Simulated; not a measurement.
## Band-structure calculation of WS2

- system: WS2 (Cm, 3 atoms in the cell)
- method: DFT, r2SCAN, plane waves, PAW, no spin polarisation

The structure was built on a prototype by a generator. The geometry comes from this level: r2scan-rvv10 (a point of a series of strains). It belongs to a series of runs on one base structure; here: uniaxial_x strain -3.9%. Figures and captions count atoms from 1; the log counts them from 0 in places.

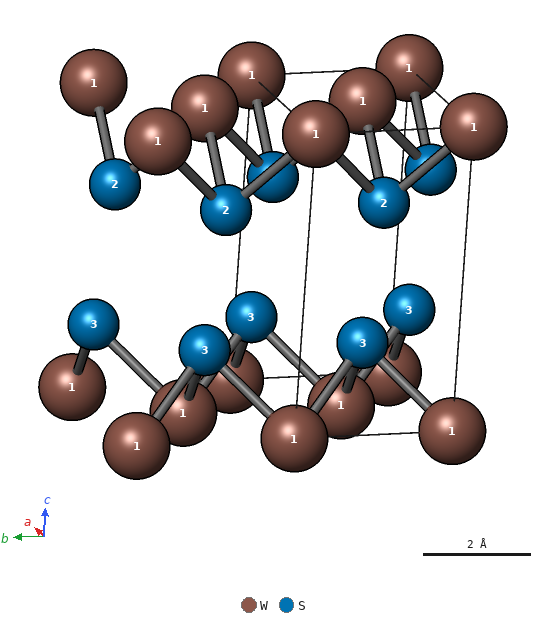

*The structure as given in the input (ball-and-stick view of the cell 2 times as large as that of the calculation, set on its symmetry axes, repeated 1 × 2 × 1, seen at an oblique angle; atoms are numbered from 1 in the order of the input).*

### Summary

| quantity | value |
| --- | --- |
| outcome | converged |
| space group (tolerance 0.01 Å) | Cm (8) |
| electrons treated | 26 |
| free energy | −12211.5455 eV |
| Fermi energy | 11.749 eV |
| gap on the k-point mesh | 1.26 eV |
| pressure | 6.13 GPa |
| largest force (length of the vector) | 0.054 eV/Å |
| hardware | 4 threads of an x86-64 CPU, shared host |
| wall time | 35 s (CPU time 1.9 min) |
| peak memory | 0.74 GiB |

### Notes

Spin–orbit coupling is left out, which matters for W.

### The input
```yaml
crystal:
  lattice:
    - [1.5243542974, 0.915612114, 6.2374687378]
    - [-1.5243542974, 0.915612114, 6.2374687378]
    - [0.0, -1.8312242279, 6.2374687378]
  atoms:
    - { symbol: W, position: [0.0014330697, 0.0014330697, -0.002907581] }
    - { symbol: S, position: [0.4170472751, 0.4170472751, 0.4195516138] }
    - { symbol: S, position: [0.2481863219, 0.2481863219, 0.250022634] }
kpoints:
  mp_grid: { grid: [10, 10, 10] }
  band_path:
    path:
      - [0.0, 0.0, 0.0]
      - [-0.5, -0.5, -0.5]
      - [-0.5, -0.1810319778, -0.8189680222]
      - [-0.1810319778, 0.1810319778, -0.5]
      - [0.0, 0.0, -0.5]
      - [0.0, 0.3405159889, -0.3405159889]
      - [-0.3405159889, 0.0, -0.6594840111]
      - [-0.5, 0.0, -0.5]
      - [-0.16292878, 0.16292878, -0.5]
      - [-0.177083, 0.179688, 0.0]
    npoints: 1
hamiltonian:
  xc: r2scan
scf:
  occupations: { method: fixed }
  n_extra_bands: 4
output:
  forces: true
  stress: true
  eigenvalues: true
```

Run as:
```bash
dft run input.yaml --threads 4 --pin off --max-ram 3686MiB --backend cpu --events-out ev --progress --plain --runs-dir out
```

### Output
```
basis.fft_grid_basis auto: the FFT boxes are laid along the combinations [[1, -1, 0], [1, 0, -1], [1, 0, 0]] of the cell's own vectors, 3.049, 3.141 and 6.486 Å long. The dense box has 24×24×48 points. Along the cell's own vectors, as sized, it would have 48×48×48, 4.00 times as many. Of the 2 symmetry operations that the crystal satisfies within crystal.symmetry.tolerance (time reversal apart; of a slab, those that keep its plane) the dense box along the cell's own vectors carries 2, and the one as laid loses 1 of those. basis.fft_grid_basis: typed keeps the cell's own vectors: state it where this run's energies or levels are differenced outside the engine with another run's, or held beside a run that keeps those vectors.
scf.n_extra_bands = 4 over 13 filled bands (N_el = 26.0): the run solves 17 bands
Engine: dft, x86_64-unknown-linux-gnu
Pseudopotentials: kind: paw
Pseudopotential: W, paw, valence charge 14, recommended cutoff 500 eV (meta_gga), W.paw
Pseudopotential: S, paw, valence charge 6, recommended cutoff 500 eV (meta_gga), S.paw
Functional definition: r2SCAN
  parameter k0 = 0.174
  parameter k1 = 0.065
  parameter a1 = 4.9479
  exchange = r2scan_x(k0 = k0, k1 = k1, a1 = a1)
  correlation = r2scan_c
Crystal: 3 atoms, lattice volume = 52.234 Å³
Basis set: ecut = 500 eV, 1329 PW (Γ), FFT grids on a1−a2, a1−a3, a1, exchange–correlation on 96×96×192 points (64 copies of the dense FFT grid, shifted against one another)
Bands: 17, of which v1, the nominal top of the filled ones, is band 13 counted from 1 (12 counted from 0)
Symmetry: 2 space group operations
Space group: Cm (ITA 8), of the structure as read, at distance tolerance 3.7e-5 Å
k-points: 282 of 1000 (time reversal used)
Non-local potential: W, projectors of the file, l = 0: 3, l = 1: 2, l = 2: 2, l = 3: 1
Non-local potential: S, projectors of the file, l = 0: 2, l = 1: 2, l = 2: 2
PAW form: soft (Blöchl's): semilocal exchange-correlation on the pseudo side does not see the compensation charge
PAW frozen core: W, regenerated for the run's functional (the file was generated under x = pbe(κ = 0.804, μ = 0.2195149727645171), c = pbe(β = 0.06672455060314922))
PAW frozen core: S, regenerated for the run's functional (the file was generated under x = pbe(κ = 0.804, μ = 0.2195149727645171), c = pbe(β = 0.06672455060314922))
PAW one-centre angular grid: W, 590 points (default); XC on 160 Gauss nodes
PAW one-centre angular grid: S, 302 points (default); XC on 160 Gauss nodes
Initial density: superposition of atomic densities (neutral atoms: chi_scale 0, normalization atom), corrected by the library's trained network
Initial wavefunctions: pseudopotential atomic-orbital guess
Functional: x = r2scan, c = r2scan; τ floored in thin density (d = 2e-4 eV/Å³)
SCF iter   1: F=—  HF=-12211.464903 eV  |F-HF|=—  |Δ(HF+E_count)|=         —  Δρ=8.50e-3  dr2=2.62e-2  dr2_τ=9.16e-2  ethr=1.77e-3  ⟨swp⟩=5.0  Hψ=23845  notcnv=0  defer=459
preconditioner: auto → none  [insulator: Δε(μ)=1.234 eV  Ē_g=9.431 eV  n_scr=12 (ndim 8)  ℏωp=21.8 eV  f_vac=0.015  ε∞_Penn≈6.3]
SCF iter   2: F=—  HF=-12211.547922 eV  |F-HF|=—  |Δ(HF+E_count)|=   8.30e-2  Δρ=6.60e-3  dr2=4.62e-2  dr2_τ=3.38e-3  ethr=1.01e-4  ⟨swp⟩=2.8  Hψ=10473  notcnv=0  defer=563
SCF iter   3: F=—  HF=-12211.544066 eV  |F-HF|=—  |Δ(HF+E_count)|=   3.86e-3  Δρ=3.86e-3  dr2=9.65e-3  dr2_τ=6.33e-4  ethr=1.01e-4  ⟨swp⟩=2.5  Hψ=7501  notcnv=0  defer=564
SCF iter   4: F=—  HF=-12211.544776 eV  |F-HF|=—  |Δ(HF+E_count)|=   7.10e-4  Δρ=1.68e-3  dr2=5.31e-4  dr2_τ=5.58e-5  ethr=3.71e-5  ⟨swp⟩=2.1  Hψ=6919  notcnv=0  defer=564
SCF iter   5: F=—  HF=-12211.545477 eV  |F-HF|=—  |Δ(HF+E_count)|=   7.00e-4  Δρ=3.89e-4  dr2=8.89e-5  dr2_τ=4.88e-6  ethr=2.04e-6  ⟨swp⟩=2.0  Hψ=8411  notcnv=0  defer=564
SCF iter   6: F=—  HF=-12211.545488 eV  |F-HF|=—  |Δ(HF+E_count)|=   1.10e-5  Δρ=1.31e-4  dr2=1.29e-5  dr2_τ=6.61e-7  ethr=3.42e-7  ⟨swp⟩=2.3  Hψ=7115  notcnv=0  defer=118
SCF iter   7: F=—  HF=-12211.545486 eV  |F-HF|=—  |Δ(HF+E_count)|=   2.12e-6  Δρ=4.31e-5  dr2=3.88e-7  dr2_τ=3.69e-8  ethr=4.95e-8  ⟨swp⟩=2.3  Hψ=6945  notcnv=0  defer=119
SCF iter   8: F=-12211.545486 eV  HF=-12211.545486 eV  |F-HF|=2.90e-8  |Δ(HF+E_count)|=   4.95e-7  Δρ=1.10e-5  dr2=2.77e-8  dr2_τ=2.43e-9  ethr=3.85e-10  ⟨swp⟩=9.0  Hψ=28974  notcnv=0
SCF 1 converged in 8 iterations: F = -12211.545486 eV  dr2 = 2.77e-8
  greatest PAW one-centre occupation: 0.999 electrons in one spin orbital (limit 2), on the W atom at site 0 (counted from 0), in its partial waves of l = 0
```

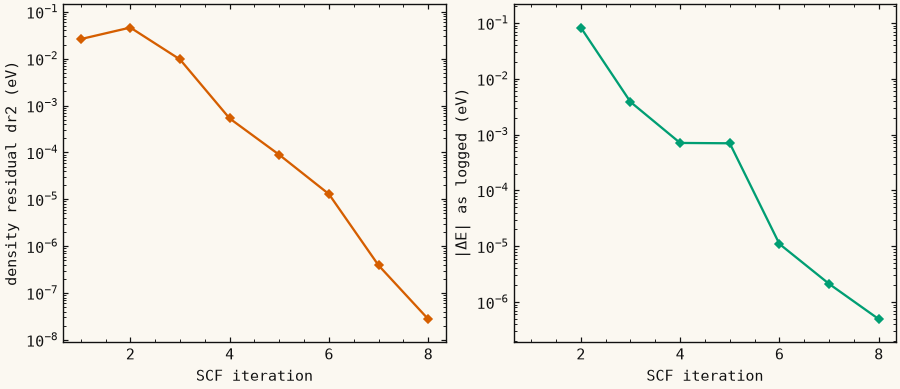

*Convergence of the self-consistent field: density residual dr2 and size of the energy change against the SCF iteration.*

The residual falls almost steadily, with no more than small rises.

```
NSCF: frozen V_eff on 10 k-points
SCF converged after 8 iterations
Free energy (F): -12211.545486 eV
Harris-Foulkes:  -12211.545486 eV  (|F-HF|=2.90e-8)
Internal energy: -12211.545486 eV  (E = F + TS)
E sigma→0 (E₀):  -12211.545486 eV
Fermi energy:    11.748914 eV
--- Per-component energies (eV) ---
  E_band       = -199.561854
  E_kinetic    = 669.657929
  E_local      = -1785.142991  (includes V_loc(G=0)·N_el)
  E_nonlocal   = 57.936404
  E_hartree    = 715.521792
  E_xc         = -434.496349
  E_vxc        = -451.602209  (∫ρ·V_xc dr)
  E_paw        = -9812.359601  (= ΣΔE_a)
  E_vpaw       = -143.753020  (= ΣTr[D̂ρ^β])
  E_aug_tail   = -0.000048  (compensation charges beyond the density's cutoff)
  E_vtau       = 22.295082  (kinetic-family band-sum trace: ∫τ·v_τ [+ j·A + Jᵃ·Aᵃ] dr)
  E_ewald      = -1621.855141
  E_core_change = -0.807482  (= ΣΔE_core)
  E_smearing   = -0.000000  (= −TS)
  E_closure    = 0.000000  (closes the sum)
  Σ components = -12211.545486   (vs F -12211.545486, Δ=0.00e0)
--- Forces (eV/Å), atoms counted from 1 ---
  atom   1  W      0.00000000    -0.00424327     0.00049749
  atom   2  S      0.00000000     0.00234205    -0.05398441
  atom   3  S      0.00000000     0.00191058     0.05346698
  max |Σ_I F_I| component: 1.99e-5 eV/Å
--- Stress (GPa, compression-positive) ---
       12.956113       0.000000       0.000000
        0.000000       3.720477       0.159894
        0.000000       0.159894       1.716485
  P = ⅓ Tr σ = 6.1310 GPa (61.310 kbar)
--- Band table (eV; the first three rows and the last of 282) ---
  k-point 0: bands = ["-64.5505", "-28.2483", "-28.0391", "-27.9582", "-4.6244", "-2.5926", "3.8163", "8.0616", "8.6000", "9.4510", "9.8168", "10.0272", "10.4238", "14.3017", "14.4081", "14.5877", "14.8712"]
  k-point 1: bands = ["-64.5484", "-28.2407", "-28.0802", "-27.9667", "-4.4446", "-2.5418", "4.0368", "7.6557", "8.7282", "8.7743", "9.5583", "10.2212", "10.4956", "13.8748", "14.3686", "14.7194", "14.8883"]
  k-point 2: bands = ["-64.5427", "-28.2209", "-28.1864", "-27.9887", "-3.9419", "-2.4013", "4.6038", "6.7567", "7.6827", "9.0009", "9.2404", "9.9791", "10.2721", "13.2734", "14.4536", "14.8348", "15.4688"]
  k-point 281: bands = ["-64.5505", "-28.2483", "-28.0391", "-27.9582", "-4.4089", "-3.0013", "4.8230", "7.7277", "8.0474", "8.5847", "9.5004", "9.8477", "11.7489", "14.2577", "14.4124", "14.6732", "14.7443"]
```

### File bands.tsv
```
# k_distance	band_0	band_1	band_2	band_3	band_4	band_5	band_6	band_7	band_8	band_9	band_10	band_11	band_12	band_13	band_14	band_15	band_16
# fermi_ev = 11.748914
# lock_threshold_ev = 1e-6
# [0, 0, 0] at k_distance = 0.000000
# [-0.5, -0.5, -0.5] at k_distance = 0.503665
# [-0.5, -0.1810319778, -0.8189680222] at k_distance = 1.780340
# [-0.1810319778, 0.1810319778, -0.5] at k_distance = 2.131145
# [0, 0, -0.5] at k_distance = 2.877335
# [0, 0.3405159889, -0.3405159889] at k_distance = 3.599339
# [-0.3405159889, 0, -0.6594840111] at k_distance = 3.938714
# [-0.5, 0, -0.5] at k_distance = 4.577052
# [-0.16292878, 0.16292878, -0.5] at k_distance = 5.272762
# [-0.177083, 0.179688, 0] at k_distance = 6.427670
# levels_relative_to = fermi_ev
# free_energy_ev = -12211.545486
# largest_residual_norms_ev = 6.509e-4 2.420e-4 2.479e-4 2.850e-4 1.341e-3 1.407e-3 1.677e-3 6.527e-4 6.829e-4 8.768e-4 1.491e-3 1.539e-3 1.135e-3 1.601e-3 2.273e-3 1.723e-3 2.420e-3
0.000000	-76.299458	-39.997202	-39.788047	-39.707140	-16.373351	-14.341524	-7.932663	-3.687332	-3.148912	-2.297883	-1.932113	-1.721683	-1.325107	2.552775	2.659220	2.838796	3.122331
0.503665	-76.299461	-39.997261	-39.788057	-39.707160	-16.157827	-14.750200	-6.925935	-4.021199	-3.701535	-3.164254	-2.248561	-1.901251	0.000000	2.508764	2.663528	2.924315	2.995414
1.780340	-76.269910	-40.093234	-40.030310	-39.899152	-13.470246	-13.441638	-6.754163	-6.319479	-5.345199	-4.685580	-4.173425	-3.190750	-0.535166	1.761882	2.827294	3.974916	5.595117
2.131145	-76.269263	-40.091082	-40.041477	-39.897728	-13.437784	-13.424713	-6.780830	-6.359687	-5.319864	-4.712700	-4.212439	-3.115039	-0.541054	1.816659	2.804058	3.943243	5.537860
2.877335	-76.276725	-40.205311	-39.917666	-39.794930	-13.972246	-13.720741	-7.663274	-6.075487	-5.490479	-3.794498	-2.802068	-1.862959	-1.348902	2.813455	3.006407	4.271130	4.495674
3.599339	-76.269516	-40.086800	-40.042713	-39.898216	-13.444612	-13.430099	-6.777721	-6.321176	-5.379912	-4.708370	-4.133658	-3.185387	-0.512561	1.754390	2.822203	3.892741	5.612417
3.938714	-76.269516	-40.086800	-40.042713	-39.898216	-13.444612	-13.430099	-6.777721	-6.321176	-5.379912	-4.708370	-4.133658	-3.185387	-0.512561	1.754390	2.822203	3.892741	5.612417
4.577052	-76.271036	-40.198746	-39.905212	-39.883182	-13.710953	-13.629556	-7.446907	-6.302294	-5.120069	-4.237139	-3.232996	-1.997420	-1.417917	2.735360	3.247180	3.699414	4.754737
5.272762	-76.269731	-40.087918	-40.038714	-39.898665	-13.448281	-13.440699	-6.770831	-6.321303	-5.411395	-4.691152	-4.093805	-3.180256	-0.502912	1.732454	2.779138	3.828643	5.553642
6.427670	-76.279220	-40.040267	-39.932544	-39.873087	-14.780643	-13.781370	-6.570231	-5.482929	-5.011229	-4.161532	-2.862768	-1.846647	-1.563783	1.194169	2.783603	2.972622	4.719695
```

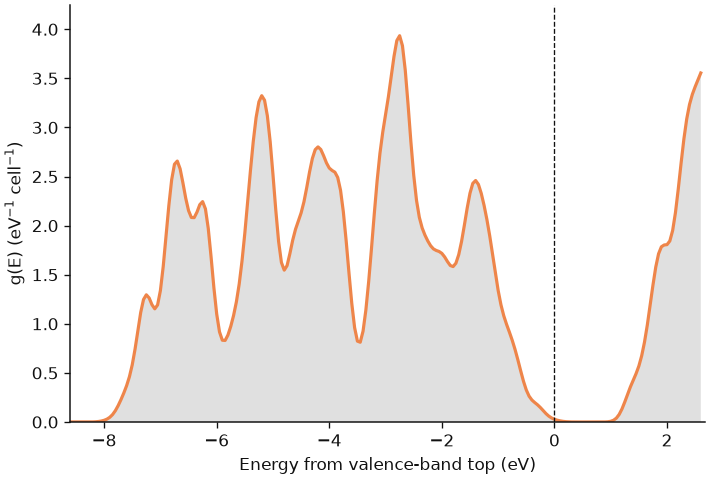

*Density of states (the curve is built from the levels of the k mesh with Gaussians 0.3 eV wide, which also blur the band edges), with energies from the valence-band top.*

There is a gap of 1.26 eV on the k-point mesh. Small ripples come from the finite k-point mesh.
